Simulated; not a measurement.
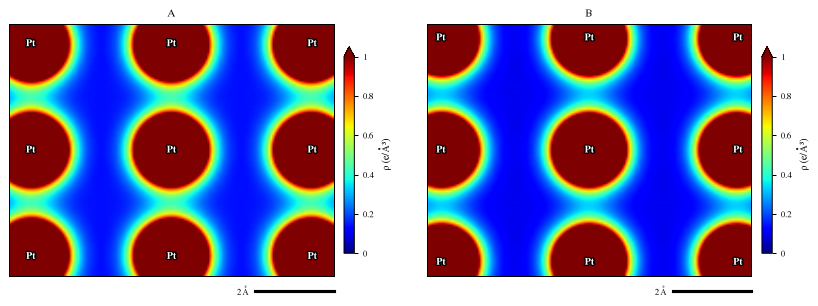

Pt. The valence pseudo-density of two cells that differ in size, on the (11̄0) plane of each (indices in the axes of the calculation cell), at one length scale and on one colour scale: B has 19.3 Å³ an atom and A 16.4.

Theory: DFT, BLYP, plane waves (420 eV) with PAW, scalar-relativistic.

The density is the valence pseudo-density of a PAW calculation; it isn't the true density close to the nuclei.

> What does the compression do to the bonding and the properties?

From the larger cell to the smaller, one Pt–Pt contact goes from 2.85 to 2.70 Å, and the density at its midpoint from 0.33 to 0.43 e/Å³; the pressure goes from −11 to 18 GPa.

Run times: of two timed runs behind this (BLYP equation of state; inputs of 2 atoms), the shorter needed 8.9 s of wall time and the longer 13 s, on 2 threads (processor not recorded). The program was a development build.
